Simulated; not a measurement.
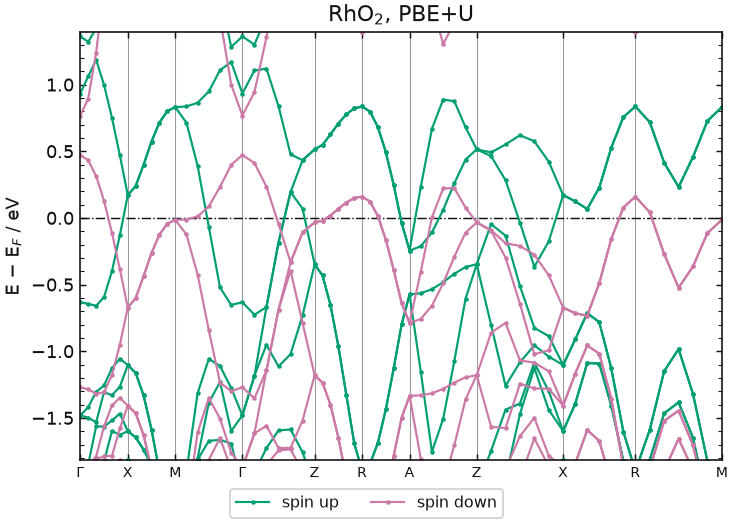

Band structure. Energies are counted from the Fermi level. The path runs straight from each named point to the next. The path has few k points, so lines between them are rough.

What lattice type does the k path imply?

Answer. A primitive tetragonal lattice: the path Γ–X–M–Γ–Z–R–A–Z–X–R–M runs through the special points of its Brillouin zone.

The material is RhO2, space group P4_2/mnm, 6 atoms in the cell.

DFT with PBE, PAW plane waves, Ueff = 3.02 eV on Rh d, spin-polarised, 5×5×8 k mesh, Fermi-Dirac smearing of 0.025 eV.

Does this material conduct, going by its bands?

Answer. A metal: bands cross the Fermi level along this path.

The structure was built from a prototype or by substitution, so it need not be a known phase. Some starting moments didn't survive the run. The cell is at 10 GPa in this functional.

The run behind this (6 atoms in its input) took 5.9 min of wall time on one thread (processor not recorded). The program was a development build.
